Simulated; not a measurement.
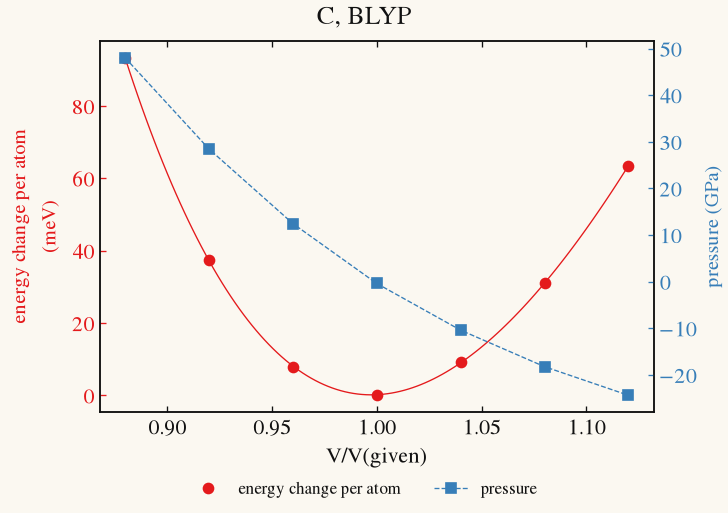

How it was computed, with an electronic-structure code: plane-wave DFT, scalar-relativistic PAW made under PBE with cores redone for the functional, no dispersion; the given relaxed cell is scaled uniformly, energy at zero smearing counts from the unscaled cell, pressure at the given Fermi-Dirac smearing is positive in compression. Level: BLYP, no spin polarisation.

wave cutoff 420 eV; smearing width 0.1 eV; k mesh 19×19×19.

Cell as given: a = 1.803 Å, b = 1.803 Å, c = 1.803 Å, α = 90.00°, β = 90.00°, γ = 90.00°; 1 atom.

Caption: Energy change per atom and pressure against V/V(given) for C, space group Pm-3m (No. 221).

V(given) is 5.86 Å³/atom.

A third-order Birch–Murnaghan fit gives V0 = 5.85 Å³/atom, B0 = 288 GPa and B′ = 4.9. The energy change per atom is 93.28 meV at V/V(given) 0.88 and 63.42 meV at 1.12; the lowest computed point is at V/V(given) 1.00 (0.00 meV), in a single well. The pressure falls from 48.03 GPa at V/V(given) 0.88 to −24.40 GPa at 1.12, and changes sign near 1.00.

Time and hardware: 7 timed runs behind this (BLYP equation of state) needed 0.82 to 1.4 s of wall time each (median 0.91 s), on 2 threads (processor not recorded). The program was a development build.
